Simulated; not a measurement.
Consider TiO2.

```
Ti O
1.0
     4.85014    0.00000    0.00000
     0.00000    4.85014    0.00000
     0.00000    0.00000    4.85014
Ti O
4 8
Direct
  0.00000 0.00000 0.00000
  0.50000 0.50000 0.00000
  0.50000 0.00000 0.50000
  0.00000 0.50000 0.50000
  0.25000 0.25000 0.25000
  0.75000 0.75000 0.25000
  0.75000 0.25000 0.75000
  0.25000 0.75000 0.75000
  0.75000 0.25000 0.25000
  0.25000 0.75000 0.25000
  0.25000 0.25000 0.75000
  0.75000 0.75000 0.75000
```

Space group Fm-3m; a generated structure, not necessarily the stable one; built by placing these elements on a known structure type; computed without spin polarisation; Hubbard U of 3 eV on Ti d only.

All numbers below come from an electronic-structure code, DFT PBE+U, scalar-relativistic, plane waves, PAW.

Q: What will maps of the valence pseudo-density and electron localisation function show?

A: Ti–O (2.10 Å): the density is about 0.52 e/Å³ at the midpoint; the ELF peaks at about 0.85 in the valence shell of O, 0.7 Å from its nucleus, and is about 0.20 at the midpoint: no shared electron pair shows on this line.

Q: Does the calculation make it a metal, or give it a gap?

A: It is gapped, with a Kohn–Sham gap of 1.8 eV at the computed k-points (the band edges may lie off the mesh, which would make the gap smaller).

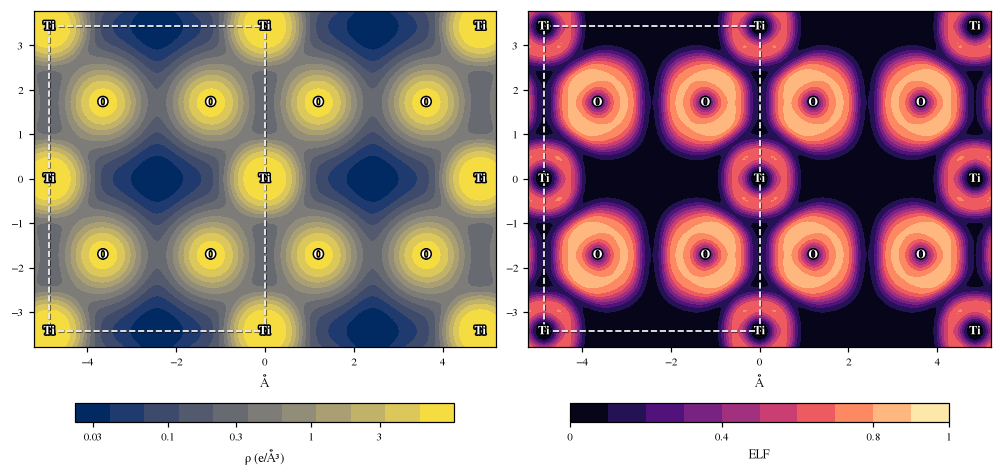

Computed valence pseudo-density and electron localisation function on the (101) plane of the conventional cell, in this order. 

The density is the valence pseudo-density of a PAW calculation; it isn't the true density close to the nuclei.

The PBE+U cell relaxation behind this (3 atoms in its input) needed 1.1 s of wall time on 8 threads of Arm Neoverse V1, with a peak memory of 0.34 GiB. Command: `dft run input.yaml --threads 8 --pin off --max-ram 14336MiB --backend cpu --events-out ev --progress --plain --runs-dir out`. The host was shared, and the program was a development build.
